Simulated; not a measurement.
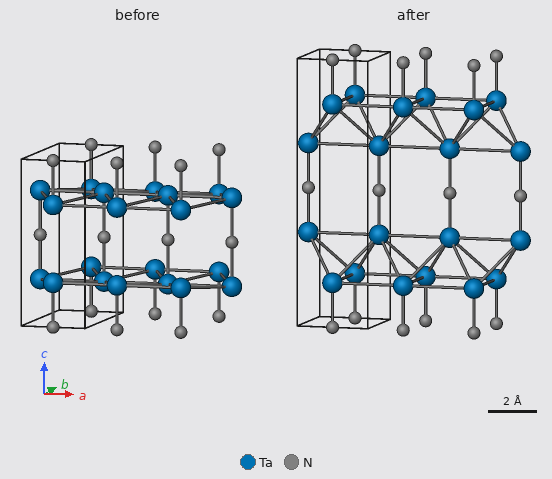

The structure of solid Ta$_{2}$N (a generated structure, set up in Immm) before (left) and after (right) a relaxation, at one scale.

The picture is a ball-and-stick view of the conventional cell (2 times the calculation's cell), repeated 3 × 1 × 1 with one cell outlined, seen slightly off an axis. Lengths and directions refer to the drawn axes.

These are results of an electronic-structure code, DFT PBE, scalar-relativistic, plane waves, PAW, not measurements.

Input file:
```yaml
crystal:
  lattice:
    - [-1.4011186744, 2.708752437, 3.5219901518]
    - [1.4011186744, -2.708752437, 3.5219901518]
    - [1.4011186744, 2.708752437, -3.5219901518]
  atoms:
    - { symbol: Ta, position: [0.2663641446, 0.7663641446, 0.5] }
    - { symbol: Ta, position: [0.7336358554, 0.2336358554, 0.5] }
    - { symbol: "N", position: [0.0, 0.5, 0.5] }
basis:
  ecutwfc: 420
kpoints:
  mp_grid: { grid: [18, 18, 18] }
hamiltonian:
  xc: pbe
scf:
  occupations: { method: gaussian, width: 0.1 }
output:
  forces: true
  stress: true
  eigenvalues: true
relax:
  adjacent_minimum: "off"
  f_tol: 0.01
  max_steps: 80
  cell: { stress_tol: 0.05 }
```

Launched with:
```bash
dft run input.yaml --threads 1 --pin off --max-ram 2560MiB --backend cpu --events-out ev --progress --plain --runs-dir out
```

> What changed between the two?

The run was cut off at its time limit before it had confirmed the relaxation, so the last structure need not be the relaxed one. The largest moves relative to the cell, 1.13 Å, are those of Ta1 and Ta2. Ta1 goes along −c. N stays in place. The drawn cell changes as follows: a 2.802 → 3.102 Å (+10.7 %), b 5.418 → 3.190 Å (−41.1 %), c 7.044 → 11.303 Å (+60.5 %); the volume changes by +4.6 %. Near-neighbour distances that change, for instance: Ta1–Ta2 3.291 → 7.542 Å, Ta1–Ta1 5.418 → 3.190 Å, Ta1–Ta1 (another image) 2.802 → 3.102 Å, Ta1–Ta2 (another image) 3.058 → 2.920 Å. The space group stays Immm (No. 71). After 20 accepted moves (21 points after the start) the energy has fallen by 533 meV per atom. The largest force component goes from 0.0084 to 0.14 eV/Å. Pressure: 0.23 GPa at the start and −0.32 GPa at the end. At 1 point the geometry stayed and the basis and grid were re-selected for the new cell (energy shift of 67.1 meV per atom at most each time).

The PBE cell relaxation behind this (3 atoms in its input) was stopped at its time limit after 23 min of wall time on one thread of Intel Xeon Platinum 8259CL (Skylake/Cascade Lake), with a peak memory of 1.2 GiB. The host was shared with other jobs. The program was a development build.
